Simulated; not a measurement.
Band-structure calculation of MgI₂

- system: MgI₂ (3 atoms in the cell)
- method: DFT, r2SCAN, plane waves, PAW, no spin polarisation

The structure was built on a prototype by a generator. The geometry comes from this level: r2scan-rvv10 (a point of a series of strains). It belongs to a series of runs on one base structure; here: shear_xy strain -1.0%.

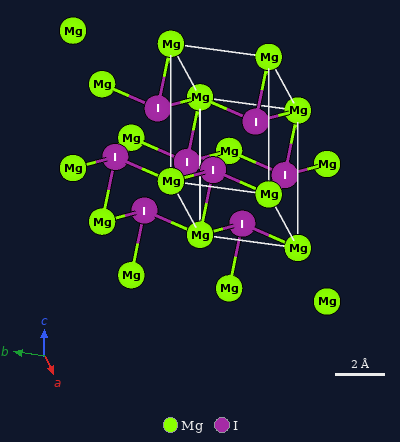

**Figure 1.** The structure (ball-and-stick view of the cell of the calculation, repeated 2 × 2 × 1, seen at an oblique angle).

## Key numbers

| quantity | value |
| --- | --- |
| outcome | converged |
| space group (tolerance 0.01 Å) | P-1 (2) |
| electrons treated | 44 |
| free energy | −16986.1291 eV |
| Fermi energy | 4.593 eV |
| gap on the k-point mesh | 4.10 eV |
| pressure | 0.63 GPa |
| largest force (length of the vector) | 0.025 eV/Å |
| hardware | 2 threads of an x86-64 CPU, shared host |
| wall time | 1.8 min (CPU time 3.4 min) |
| peak memory | 1.1 GiB |

## Remarks

Spin-orbit coupling is left out, which matters for I.

## The input
```yaml
crystal:
  lattice:
    - [4.1572130713, -0.0207860654, 0.0]
    - [-2.0966077963, 3.6106451614, 0.0]
    - [0.0, 0.0, 6.8733252316]
  atoms:
    - { symbol: Mg, position: [0.0, 0.0, 0.0] }
    - { symbol: I, position: [0.3333333333, 0.6666666667, 0.2426220932] }
    - { symbol: I, position: [0.6666666667, 0.3333333333, 0.7573779068] }
kpoints:
  mp_grid: { grid: [12, 12, 4] }
  band_path:
    path:
      - [0.0, 0.0, 0.0]
      - [0.5, 0.0, 0.0]
      - [0.3333333333, 0.3333333333, 0.0]
      - [0.0, 0.0, 0.5]
      - [0.5, 0.0, 0.5]
      - [0.3333333333, 0.3333333333, 0.5]
      - [0.5, 0.0, 0.35]
    npoints: 1
hamiltonian:
  xc: r2scan
scf:
  occupations: { method: fixed }
  n_extra_bands: 4
output:
  forces: true
  stress: true
  eigenvalues: true
  write_density: true
  write_potential: true
  elf: true
  volumetric_format: npy
```

Run as:
```bash
dft run input.yaml --threads 2 --pin off --max-ram 2211MiB --backend cpu --events-out ev --progress --plain --runs-dir out
```

## The program's output
```
scf.n_extra_bands = 4 over 22 filled bands (N_el = 44.0): the run solves 26 bands
Engine: dft, x86_64-unknown-linux-gnu
Pseudopotentials: kind: paw
Pseudopotential: Mg, paw, valence charge 10, recommended cutoff 500 eV (meta_gga), Mg.paw
Pseudopotential: I, paw, valence charge 17, recommended cutoff 500 eV (meta_gga), I.paw
Functional definition: r2SCAN
  parameter k0 = 0.174
  parameter k1 = 0.065
  parameter a1 = 4.9479
  exchange = r2scan_x(k0 = k0, k1 = k1, a1 = a1)
  correlation = r2scan_c
Crystal: 3 atoms, lattice volume = 102.871 Å³
Basis set: ecut = 500 eV, 2605 PW (Γ), exchange–correlation on 128×128×216 points (64 copies of the dense FFT grid, shifted against one another)
Bands: 26, of which v1, the nominal top of the filled ones, is band 22 counted from 1 (21 counted from 0)
Symmetry: 2 space group operations
Space group: P-1 (ITA 2), of the structure as read, at distance tolerance 4.7e-5 Å
k-points: 292 of 576
Non-local potential: Mg, projectors of the file, l = 0: 3, l = 1: 2, l = 2: 1
Non-local potential: I, projectors of the file, l = 0: 2, l = 1: 2, l = 2: 2, l = 3: 2
PAW form: soft (Blöchl's): semilocal exchange-correlation on the pseudo side does not see the compensation charge
PAW frozen core: Mg, regenerated for the run's functional (the file was generated under x = pbe(κ = 0.804, μ = 0.2195149727645171), c = pbe(β = 0.06672455060314922))
PAW frozen core: I, regenerated for the run's functional (the file was generated under x = pbe(κ = 0.804, μ = 0.2195149727645171), c = pbe(β = 0.06672455060314922))
PAW one-centre angular grid: Mg, 302 points (default); XC on 224 Gauss nodes
PAW one-centre angular grid: I, 590 points (default); XC on 160 Gauss nodes
Initial density: superposition of atomic densities (neutral atoms: chi_scale 0, normalization atom), corrected by the library's trained network
Initial wavefunctions: pseudopotential atomic-orbital guess
Functional: x = r2scan, c = r2scan; τ floored in thin density (d = 2e-4 eV/Å³)
SCF iter   1: F=—  HF=-16986.096670 eV  |F-HF|=—  |Δ(HF+E_count)|=         —  Δρ=4.24e-3  dr2=1.60e-2  dr2_τ=2.46e-3  ethr=1.77e-3  ⟨swp⟩=5.1  Hψ=29323  notcnv=0  defer=454
preconditioner: auto → Resta (q_TF=auto, 2.368 Å⁻¹)  ε∞=2.9  [insulator: Δε(μ)=4.084 eV  Ē_g=10.589 eV  n_scr=22 (ndim 8)  ℏωp=14.6 eV  f_vac=0.097  ε∞_Penn≈2.9]
SCF iter   2: F=—  HF=-16986.128967 eV  |F-HF|=—  |Δ(HF+E_count)|=   3.23e-2  Δρ=1.98e-3  dr2=5.02e-3  dr2_τ=7.63e-5  ethr=3.63e-5  ⟨swp⟩=3.0  Hψ=17476  notcnv=0  defer=584
SCF iter   3: F=—  HF=-16986.129081 eV  |F-HF|=—  |Δ(HF+E_count)|=   1.14e-4  Δρ=5.29e-4  dr2=2.95e-4  dr2_τ=1.06e-5  ethr=1.14e-5  ⟨swp⟩=3.4  Hψ=14751  notcnv=0  defer=584
SCF iter   4: F=—  HF=-16986.129147 eV  |F-HF|=—  |Δ(HF+E_count)|=   6.56e-5  Δρ=1.20e-4  dr2=1.49e-5  dr2_τ=3.26e-7  ethr=6.70e-7  ⟨swp⟩=2.9  Hψ=14084  notcnv=0  defer=584
SCF iter   5: F=—  HF=-16986.129148 eV  |F-HF|=—  |Δ(HF+E_count)|=   1.33e-6  Δρ=1.90e-5  dr2=4.94e-7  dr2_τ=1.30e-8  ethr=3.38e-8  ⟨swp⟩=2.0  Hψ=9383  notcnv=0  defer=567
SCF iter   6: F=-16986.129148 eV  HF=-16986.129148 eV  |F-HF|=7.05e-9  |Δ(HF+E_count)|=   7.32e-8  Δρ=6.12e-6  dr2=3.59e-8  dr2_τ=1.27e-9  ethr=2.27e-10  ⟨swp⟩=14.4  Hψ=64332  notcnv=0
SCF 1 converged in 6 iterations: F = -16986.129148 eV  dr2 = 3.59e-8
  greatest PAW one-centre occupation: 1.000 electrons in one spin orbital (limit 2), on the Mg atom at site 0 (counted from 0), in its partial waves of l = 0
```

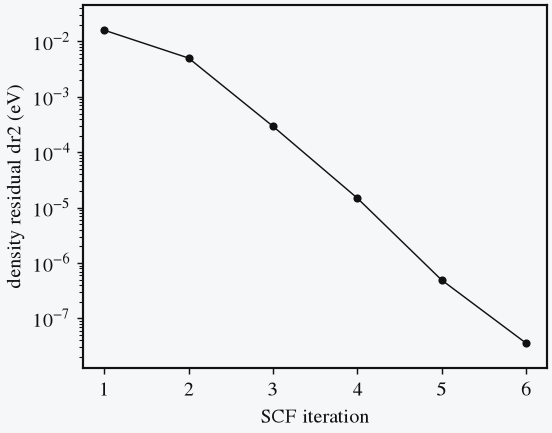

**Figure 2.** Convergence of the self-consistent field: density residual dr2 against the SCF iteration. The residual falls at every step.

```
NSCF: frozen V_eff on 7 k-points
SCF converged after 6 iterations
Free energy (F): -16986.129148 eV
Harris-Foulkes:  -16986.129148 eV  (|F-HF|=7.05e-9)
Internal energy: -16986.129148 eV  (E = F + TS)
E sigma→0 (E₀):  -16986.129148 eV
Fermi energy:    4.592543 eV
--- Per-component energies (eV) ---
  E_band       = -1170.505762
  E_kinetic    = 453.353251
  E_local      = -5829.434440  (includes V_loc(G=0)·N_el)
  E_nonlocal   = -84.942009
  E_hartree    = 2746.013067
  E_xc         = -269.272871
  E_vxc        = -318.876144  (∫ρ·V_xc dr)
  E_paw        = -9975.232798  (= ΣΔE_a)
  E_vpaw       = -901.396137  (= ΣTr[D̂ρ^β])
  E_aug_tail   = -0.000061  (compensation charges beyond the density's cutoff)
  E_vtau       = 18.762922  (kinetic-family band-sum trace: ∫τ·v_τ [+ j·A + Jᵃ·Aᵃ] dr)
  E_ewald      = -4026.733186
  E_core_change = 0.119898  (= ΣΔE_core)
  E_smearing   = -0.000000  (= −TS)
  E_closure    = 0.000000  (closes the sum)
  Σ components = -16986.129148   (vs F -16986.129148, Δ=0.00e0)
--- Forces (eV/Å), atoms counted from 1 ---
  atom   1  Mg     0.00000000     0.00000000     0.00000000
  atom   2  I     -0.00109075    -0.00019439    -0.02516882
  atom   3  I      0.00109075     0.00019439     0.02516882
  max |Σ_I F_I| component: 0.00e0 eV/Å
--- Stress (GPa, compression-positive) ---
        0.606876       0.179327      -0.016350
        0.179328       0.610187      -0.001104
       -0.016350      -0.001104       0.674059
  P = ⅓ Tr σ = 0.6304 GPa (6.304 kbar)
--- Band table (eV; the first three rows and the last of 292) ---
  k-point 0: bands = ["-73.5682", "-39.9142", "-39.9137", "-39.9133", "-39.9129", "-39.9026", "-39.9020", "-39.9011", "-39.9005", "-39.8953", "-39.8950", "-38.6658", "-38.6645", "-38.6629", "-7.8542", "-7.1000", "1.0263", "4.0807", "4.1231", "4.4821", "4.5205", "4.5925", "9.1002", "10.0240", "11.8635", "11.9679"]
  k-point 1: bands = ["-73.5682", "-39.9142", "-39.9136", "-39.9134", "-39.9129", "-39.9025", "-39.9021", "-39.9011", "-39.9006", "-39.8953", "-39.8951", "-38.6658", "-38.6645", "-38.6629", "-7.7873", "-7.1917", "1.3660", "3.9399", "4.1224", "4.1647", "4.4395", "4.4784", "9.5927", "10.0856", "11.7588", "11.8615"]
  k-point 2: bands = ["-73.5682", "-39.9142", "-39.9136", "-39.9134", "-39.9129", "-39.9024", "-39.9022", "-39.9010", "-39.9006", "-39.8952", "-39.8952", "-38.6658", "-38.6645", "-38.6629", "-7.6919", "-7.3116", "1.9272", "3.1301", "4.1813", "4.2236", "4.3782", "4.4170", "10.0273", "10.1381", "11.6716", "11.7729"]
  k-point 291: bands = ["-73.5682", "-39.9134", "-39.9131", "-39.9129", "-39.9126", "-39.9026", "-39.9026", "-39.9012", "-39.9005", "-39.8947", "-39.8946", "-38.6665", "-38.6648", "-38.6629", "-7.0460", "-6.9467", "0.8642", "1.3366", "3.3805", "3.4394", "3.7683", "3.8962", "8.7775", "10.3897", "10.8232", "11.2533"]
```

## File bands.tsv
```
# k_distance	band_0	band_1	band_2	band_3	band_4	band_5	band_6	band_7	band_8	band_9	band_10	band_11	band_12	band_13	band_14	band_15	band_16	band_17	band_18	band_19	band_20	band_21	band_22	band_23	band_24	band_25
# fermi_ev = 4.592543
# lock_threshold_ev = 1e-6
# [0, 0, 0] at k_distance = 0.000000
# [0.5, 0, 0] at k_distance = 0.876407
# [0.3333333333, 0.3333333333, 0] at k_distance = 1.378037
# [0, 0, 0.5] at k_distance = 2.488457
# [0.5, 0, 0.5] at k_distance = 3.364863
# [0.3333333333, 0.3333333333, 0.5] at k_distance = 3.866494
# [0.5, 0, 0.35] at k_distance = 4.386528
# levels_relative_to = fermi_ev
# free_energy_ev = -16986.129148
# largest_residual_norms_ev = 3.688e-4 7.254e-4 5.771e-4 6.654e-4 7.663e-4 5.996e-4 7.579e-4 6.484e-4 5.346e-4 6.477e-4 6.964e-4 4.356e-4 4.208e-4 5.560e-4 1.354e-3 1.689e-3 2.408e-3 2.025e-3 1.303e-3 1.572e-3 1.237e-3 1.495e-3 1.117e-3 1.666e-3 1.662e-3 2.831e-3
0.000000	-78.160757	-44.506699	-44.506201	-44.505886	-44.505456	-44.495101	-44.494549	-44.493664	-44.493054	-44.487884	-44.487584	-43.258327	-43.257028	-43.255460	-12.446711	-11.692495	-3.566220	-0.511820	-0.469472	-0.110397	-0.072051	0.000000	4.507615	5.431475	7.270988	7.375376
0.876407	-78.160736	-44.506509	-44.506294	-44.504768	-44.504463	-44.495553	-44.494432	-44.493620	-44.493564	-44.487225	-44.487114	-43.259103	-43.257571	-43.255213	-11.681755	-11.460514	-3.614238	-2.862603	-1.883314	-1.466118	-0.925833	-0.518340	4.189269	5.933849	6.015803	7.504637
1.378037	-78.160731	-44.505988	-44.505856	-44.505010	-44.504934	-44.495292	-44.494870	-44.493755	-44.493285	-44.487158	-44.487130	-43.258793	-43.257943	-43.255260	-11.514980	-11.509999	-3.349897	-2.418433	-2.415893	-1.932333	-1.271276	-1.246625	4.465851	8.062732	8.075510	8.172844
2.488457	-78.160755	-44.506785	-44.506131	-44.505935	-44.505421	-44.494934	-44.494695	-44.493531	-44.493176	-44.487746	-44.487702	-43.258326	-43.257029	-43.255460	-12.284434	-11.904149	-2.665327	-1.462421	-0.411211	-0.368927	-0.214341	-0.175553	5.434757	5.545590	7.079069	7.180383
3.364863	-78.160736	-44.506558	-44.506248	-44.504708	-44.504516	-44.495341	-44.494586	-44.493715	-44.493576	-44.487156	-44.487134	-43.259103	-43.257570	-43.255214	-11.619474	-11.521310	-3.710608	-3.258078	-1.289919	-1.137701	-0.830473	-0.764528	4.139832	5.761551	6.250960	6.634868
3.866494	-78.160737	-44.506053	-44.505808	-44.505029	-44.504911	-44.495166	-44.494979	-44.493651	-44.493479	-44.487156	-44.487087	-43.258793	-43.257944	-43.255261	-11.510296	-11.508623	-3.166129	-2.820766	-2.813454	-2.252853	-0.580991	-0.568841	5.463235	6.381354	6.396553	7.872031
4.386528	-78.160734	-44.506549	-44.506256	-44.504723	-44.504501	-44.495389	-44.494543	-44.493697	-44.493572	-44.487178	-44.487121	-43.259102	-43.257570	-43.255214	-11.637170	-11.503909	-3.700615	-3.178990	-1.359922	-1.333867	-0.767793	-0.703168	4.102214	5.660671	6.563164	6.826987
```

## File rho_z.tsv
```
# z_ang	rho[e/angstrom^3]
# format = dft-planar-average/11
# lattice	4.157213071	-0.020786065	0.000000000
# lattice	-2.096607796	3.610645161	0.000000000
# lattice	0.000000000	0.000000000	6.873325232
# sites	3
# site	12	0.000000000	0.000000000	0.000000000
# site	53	-0.012000841	2.400168086	1.667620555
# site	53	2.072606116	1.189691010	5.205704677
0.000000	9.250388e-1
0.127284	8.271006e-1
0.254568	5.962021e-1
0.381851	3.644433e-1
0.509135	2.261037e-1
0.636419	1.867189e-1
0.763703	2.031108e-1
0.890987	2.405866e-1
1.018270	3.044885e-1
1.145554	4.327824e-1
1.272838	6.345066e-1
1.400122	8.592404e-1
1.527406	1.033829e0
1.654689	1.103519e0
1.781973	1.047811e0
1.909257	8.819662e-1
2.036541	6.550941e-1
2.163825	4.380805e-1
2.291108	2.881767e-1
2.418392	2.077744e-1
2.545676	1.585097e-1
2.672960	1.185604e-1
2.800244	8.709274e-2
2.927527	6.355492e-2
3.054811	4.694457e-2
3.182095	3.599131e-2
3.309379	2.985628e-2
3.436663	2.785276e-2
3.563946	2.985628e-2
3.691230	3.599131e-2
3.818514	4.694457e-2
3.945798	6.355492e-2
4.073082	8.709274e-2
4.200365	1.185604e-1
4.327649	1.585097e-1
4.454933	2.077744e-1
4.582217	2.881767e-1
4.709501	4.380805e-1
4.836784	6.550941e-1
4.964068	8.819662e-1
5.091352	1.047811e0
5.218636	1.103519e0
5.345920	1.033829e0
5.473203	8.592404e-1
5.600487	6.345066e-1
5.727771	4.327824e-1
5.855055	3.044885e-1
5.982339	2.405866e-1
6.109622	2.031108e-1
6.236906	1.867189e-1
6.364190	2.261037e-1
6.491474	3.644433e-1
6.618758	5.962021e-1
6.746041	8.271006e-1
```

## File v_z.tsv
```
# z_ang	v_es[eV]	v_tot[eV]
# format = dft-planar-average/11
# xc	r2scan
# density_cutoff_ev	2000
# datasets	Mg=:simpson_from_first_knot:soft:shift=0	I=:simpson_from_first_knot:soft:shift=0
# lattice	4.157213071	-0.020786065	0.000000000
# lattice	-2.096607796	3.610645161	0.000000000
# lattice	0.000000000	0.000000000	6.873325232
# sites	3
# site	12	0.000000000	0.000000000	0.000000000
# site	53	-0.012000841	2.400168086	1.667620555
# site	53	2.072606116	1.189691010	5.205704677
0.000000	9.296568e-2	-7.846961e0
0.127284	4.067151e-1	-7.652221e0
0.254568	1.256418e0	-7.075251e0
0.381851	2.382532e0	-6.118244e0
0.509135	3.405355e0	-5.231098e0
0.636419	3.937360e0	-4.905492e0
0.763703	3.883765e0	-5.319363e0
0.890987	3.536418e0	-6.123694e0
1.018270	3.274346e0	-6.839415e0
1.145554	3.286901e0	-7.258692e0
1.272838	3.571622e0	-7.229958e0
1.400122	4.025896e0	-6.928105e0
1.527406	4.480765e0	-6.518000e0
1.654689	4.772896e0	-6.177904e0
1.781973	4.833597e0	-5.967006e0
1.909257	4.735852e0	-5.818746e0
2.036541	4.657115e0	-5.560720e0
2.163825	4.792506e0	-4.985441e0
2.291108	5.277229e0	-3.907995e0
2.418392	6.141474e0	-2.370420e0
2.545676	7.272887e0	-5.591081e-1
2.672960	8.421391e0	1.283719e0
2.800244	9.326733e0	2.838246e0
2.927527	9.917704e0	4.019093e0
3.054811	1.029369e1	4.910997e0
3.182095	1.053047e1	5.578911e0
3.309379	1.066015e1	6.097702e0
3.436663	1.070160e1	6.343078e0
3.563946	1.066015e1	6.097702e0
3.691230	1.053047e1	5.578911e0
3.818514	1.029369e1	4.910997e0
3.945798	9.917704e0	4.019093e0
4.073082	9.326733e0	2.838246e0
4.200365	8.421391e0	1.283719e0
4.327649	7.272887e0	-5.591081e-1
4.454933	6.141474e0	-2.370420e0
4.582217	5.277229e0	-3.907995e0
4.709501	4.792506e0	-4.985441e0
4.836784	4.657115e0	-5.560720e0
4.964068	4.735852e0	-5.818746e0
5.091352	4.833597e0	-5.967006e0
5.218636	4.772896e0	-6.177904e0
5.345920	4.480765e0	-6.518000e0
5.473203	4.025896e0	-6.928105e0
5.600487	3.571622e0	-7.229958e0
5.727771	3.286901e0	-7.258692e0
5.855055	3.274346e0	-6.839415e0
5.982339	3.536418e0	-6.123694e0
6.109622	3.883765e0	-5.319363e0
6.236906	3.937360e0	-4.905492e0
6.364190	3.405355e0	-5.231098e0
6.491474	2.382532e0	-6.118244e0
6.618758	1.256418e0	-7.075251e0
6.746041	4.067151e-1	-7.652221e0
```

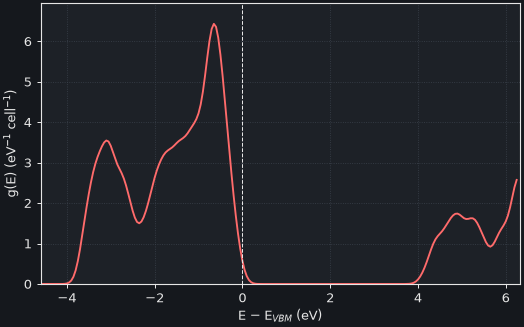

**Figure 3.** Density of states (the curve is built from the levels of the k mesh with Gaussians 0.3 eV wide, which also blur the band edges), with energies from the valence-band top. There is a gap of 4.10 eV on the k-point mesh. Small ripples come from the finite k-point mesh.

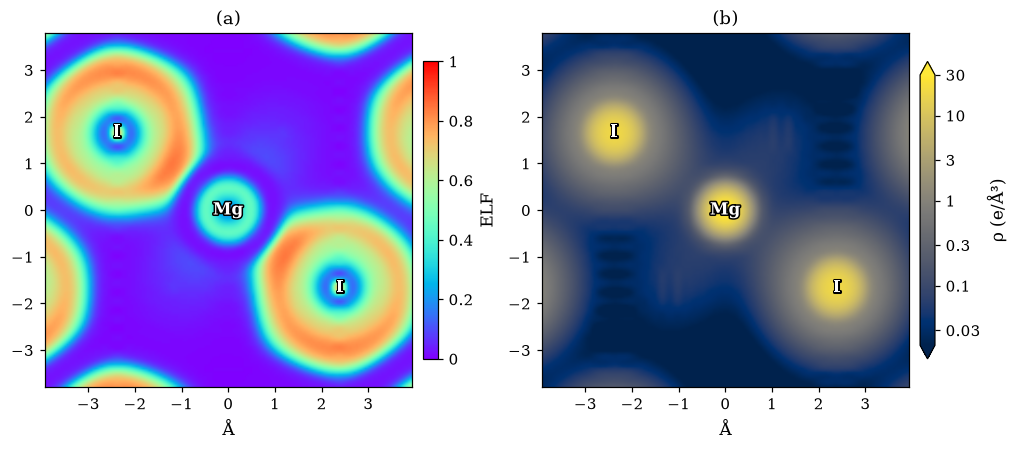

**Figure 4.** (a) ELF; (b) valence electron density on the (010) plane of the conventional cell. The section cuts through Mg and I sites. Mg–I (2.91 Å): ρ is about 0.27 e/Å³ halfway; the ELF is about 0.85 at the midpoint, which marks two separate closed shells. Away from the nuclei the density in this plane falls to 0.005 e/Å³ at its lowest. The fields are those of the smooth PAW valence density.

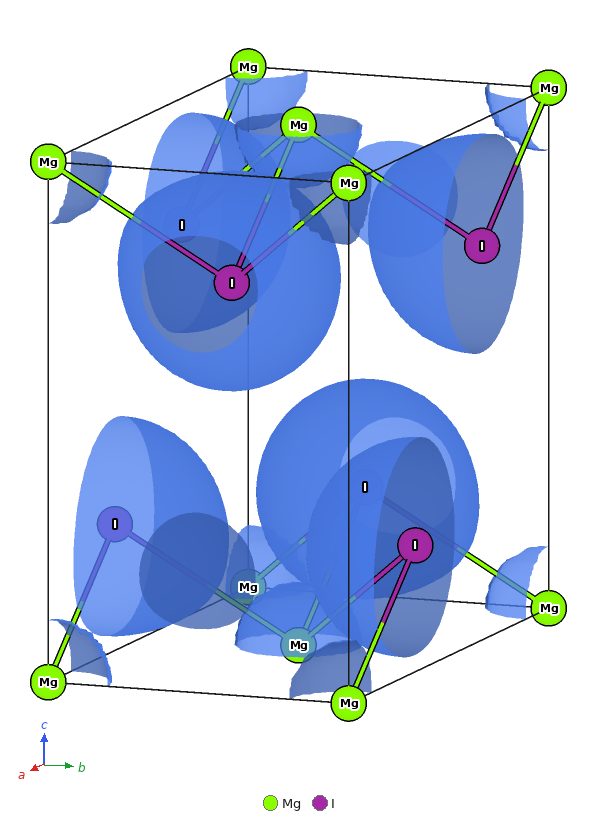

**Figure 5.** Isosurface of the valence pseudo-density at 0.2 e/Å³ (blue), seen slightly off an axis. Sticks mark near contacts. The outline is the cell set on symmetry axes. At this value the density breaks into separate islands; it holds about 90 % of the electrons treated as valence (semicore included). It is pinched off along the Mg–I (2.91 Å) contacts. On the grid the lowest density along these lines, outside the cores, is 0.14 e/Å³ (Mg–I, 2.91 Å).
